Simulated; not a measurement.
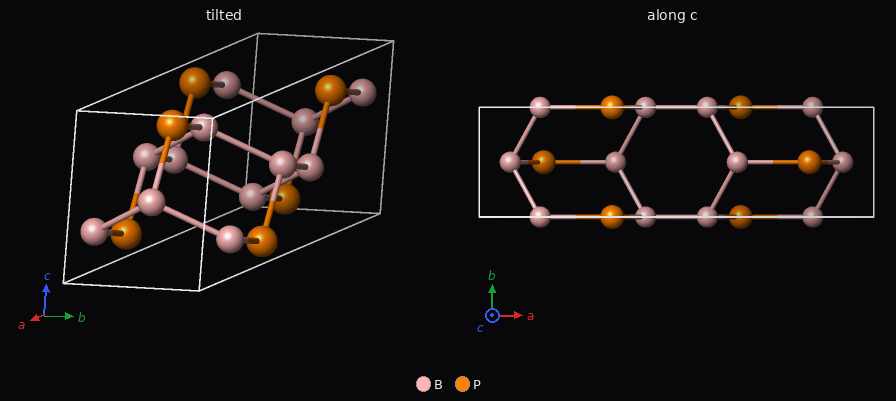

The crystal in a ball-and-stick representation, seen slightly off an axis and along the c axis. The conventional unit cell is drawn as a box. Cell: a = 11.21 Å, b = 3.03 Å, c = 3.65 Å, α = 90.00°, β = 103.20°, γ = 90.00°.

Its origin is a structure type filled with these elements by a generator (whether the compound takes this form wasn't checked). Earlier steps of the study may have refined or changed the cell and positions. The program was used for an electronic-structure calculation on it.

> Summary of the structure:

The formula is B2P. It takes space group C2/m (No. 12) on a base-centred monoclinic lattice. Cell content 8 B, 4 P; Z = 4. The coordination shell of P holds five B at about 1.9 to 2.2 Å. B takes two kinds of site: 4i with three P and two B (about 2.0 Å to P, 1.8 Å to B); 4i with three B and two P (about 1.7 to 1.8 Å to B, 1.9 to 2.2 Å to P). The bonds build a three-dimensional framework.

Run with DFT PBE, scalar-relativistic, plane waves, PAW and these settings: wavefunction cutoff 420 eV, k-points about 0.18 Å⁻¹ apart, Gaussian smearing of 0.1 eV, no spin polarisation.

> How large a gap does the method give, if there is one?

No gap: in this calculation bands cross the Fermi level.

> List the Bader charges.

B -0.01 to +0.25 e; P -0.24 e.

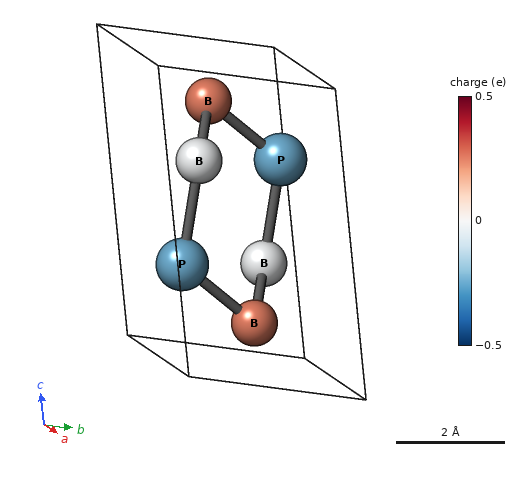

The atoms coloured by those charges. The run's cell of 6 atoms is drawn in a reduced setting, so axes and origin can differ from the first picture.

> Does this geometry sit at a stationary point of the energy?

Yes. All forces vanish to within 0.01 eV/Å. The pressure is 0.0 GPa, close to zero.

Cost: the PBE single point behind this (6 atoms in its input) took 2.8 min on one thread of Arm Neoverse V1, with a peak memory of 0.92 GiB. The command was `dft run input.yaml --threads 1 --pin off --max-ram 2560MiB --backend cpu --events-out ev --progress --plain --runs-dir out`. The host was shared, so the time is rough. The program was a development build.
